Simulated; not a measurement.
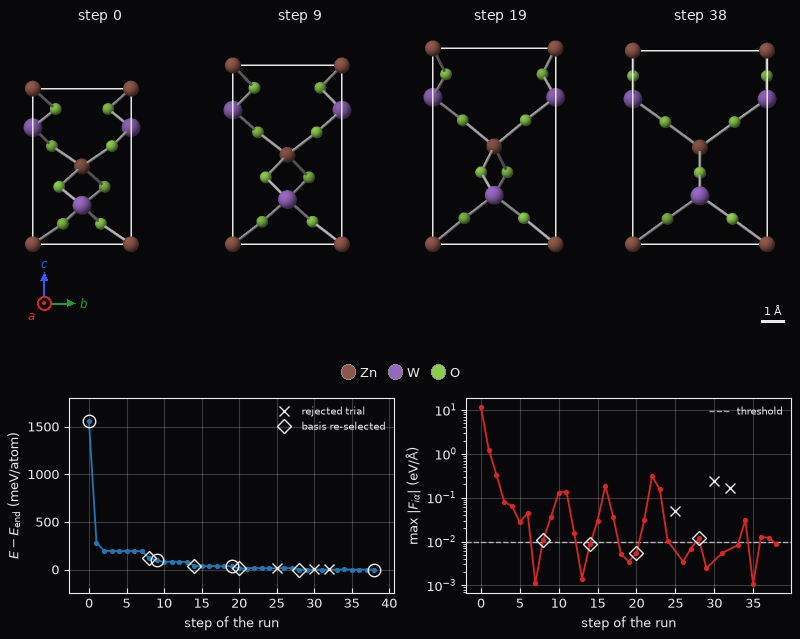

Frames of a relaxation of crystalline ZnWO4 (built on the InPS4-82 type type), marked on the history of the run. Style: ball-and-stick. Shown: the conventional cell (2 times the calculation's cell), along the a axis. Lengths and directions refer to the drawn axes.

Theory: DFT, PBEsol, plane waves, PAW.

The input:
```yaml
crystal:
  lattice:
    - [-2.18484198, 2.18484198, 3.46366897]
    - [2.18484198, -2.18484198, 3.46366897]
    - [2.18484198, 2.18484198, -3.46366897]
  atoms:
    - { symbol: Zn, position: [0.0, 0.0, 0.0] }
    - { symbol: W, position: [0.75, 0.25, 0.5] }
    - { symbol: O, position: [0.10132626, 0.56363308, 0.92688722] }
    - { symbol: O, position: [0.63674586, 0.17443904, 0.07311278] }
    - { symbol: O, position: [0.82556096, 0.89867374, 0.46230682] }
    - { symbol: O, position: [0.43636692, 0.36325414, 0.53769318] }
kpoints:
  mp_grid: { grid: [8, 8, 8] }
hamiltonian:
  xc: pbesol
scf:
  occupations: { method: fermi_dirac, width: 0.03 }
relax:
  f_tol: 0.01
  cell: {}
  max_steps: 120
output:
  write_density: true
  write_potential: true
  elf: true
  volumetric_format: npy
```

Command:
```bash
dft run input.yaml --threads 2 --pin off --max-ram 2211MiB --backend cpu --events-out ev --progress --plain --runs-dir out
```

Describe the path.

The run was cut off at its time limit before the relaxation converged, so the last structure is only a point on the way. Over 31 accepted moves (38 points after the start) the energy falls by 1555 meV per atom. Largest force component: 12 eV/Å at the start, 0.0088 eV/Å at the end. The pressure goes from 113.13 to 0.01 GPa. The line search rejected the trial steps at points 25, 30, 32 of the run, counted from 0. At 4 points the geometry stayed and the basis and grid were re-selected for the new cell (energy shift of 71.5 meV per atom at most each time). The largest moves relative to the cell, 1.41 Å, are those of O3, O4, O5 and O6. O4 goes roughly along [−1 3 0]. Zn and W stay in place. Cell: a = b 4.370 → 5.974 Å (+36.7 %), c 6.927 → 8.620 Å (+24.4 %). Volume +132.6 %. Near-neighbour distances that change, for instance: Zn1–W2 2.788 → 3.683 Å, W2–O3 1.560 → 1.773 Å, Zn1–O3 1.906 → 1.911 Å. Among the angles between lasting bonds that change: Zn1–O5–W2 106.7° → 179.1°, O3–Zn1–O4 123.2° → 107.6°, O3–Zn1–O5 103.1° → 110.4°. The space group stays I-4 (No. 82). The run took 9.2 min on 2 threads of Arm Neoverse V1 (shared host), peak memory 0.61 GiB. Energy changes below include the shifts from bases selected anew. From step 0 to 9: O atoms move most (0.25 Å), volume +41.9 %, energy −1457 meV per atom. From step 9 to 19: O atoms move most (0.51 Å), volume +38.7 %, energy −63.3 meV per atom. From step 19 to 38: O atoms move most (0.63 Å), volume +18.2 %, energy −34.6 meV per atom.

| step | E − E(0), meV/atom | largest force component, eV/Å | pressure, GPa | volume, Å³/atom | note |
| --- | --- | --- | --- | --- | --- |
| 0 | 0.00 | 11.9371 | 113.13 | 11.023 |  |
| 1 | -1273.61 | 1.2460 | 19.50 | 12.540 |  |
| 2 | -1357.51 | 0.3368 | 2.86 | 14.358 |  |
| 3 | -1360.70 | 0.0798 | -0.59 | 14.742 |  |
| 4 | -1361.02 | 0.0648 | -0.48 | 14.734 |  |
| 5 | -1361.09 | 0.0276 | -0.28 | 14.754 |  |
| 6 | -1361.15 | 0.0451 | 0.31 | 14.739 |  |
| 7 | -1361.22 | 0.0011 | 0.00 | 14.732 |  |
| 8 | -1432.74 | 0.0108 | 5.82 | 14.732 | same geometry, new basis |
| 9 | -1456.64 | 0.0364 | 4.40 | 15.640 |  |
| 10 | -1476.44 | 0.1311 | 0.70 | 17.315 |  |
| 11 | -1470.97 | 0.1376 | -1.68 | 18.789 |  |
| 13 | -1475.03 | 0.0014 | 0.00 | 18.414 |  |
| 14 | -1514.34 | 0.0086 | 2.10 | 18.414 | same geometry, new basis |
| 16 | -1518.95 | 0.1887 | -1.15 | 21.686 |  |
| 17 | -1520.25 | 0.0370 | -0.17 | 21.624 |  |
| 19 | -1519.99 | 0.0035 | 0.04 | 21.698 |  |
| 20 | -1542.55 | 0.0055 | 0.84 | 21.698 | same geometry, new basis |
| 22 | -1536.70 | 0.3079 | -1.67 | 24.663 |  |
| 23 | -1543.04 | 0.1557 | 0.28 | 23.782 |  |
| 25 | -1538.43 | 0.0504 | -0.52 | 24.757 | rejected |
| 26 | -1540.57 | 0.0035 | 0.00 | 24.427 |  |
| 28 | -1554.97 | 0.0117 | 0.25 | 24.523 | same geometry, new basis |
| 29 | -1555.71 | 0.0025 | 0.23 | 24.805 |  |
| 31 | -1555.36 | 0.0054 | 0.05 | 25.274 |  |
| 32 | -1553.60 | 0.1642 | -0.78 | 25.767 | rejected |
| 34 | -1554.25 | 0.0306 | -0.34 | 25.703 |  |
| 35 | -1554.67 | 0.0010 | -0.01 | 25.616 |  |
| 37 | -1554.57 | 0.0122 | -0.07 | 25.651 |  |
| 38 | -1554.62 | 0.0088 | 0.01 | 25.637 |  |
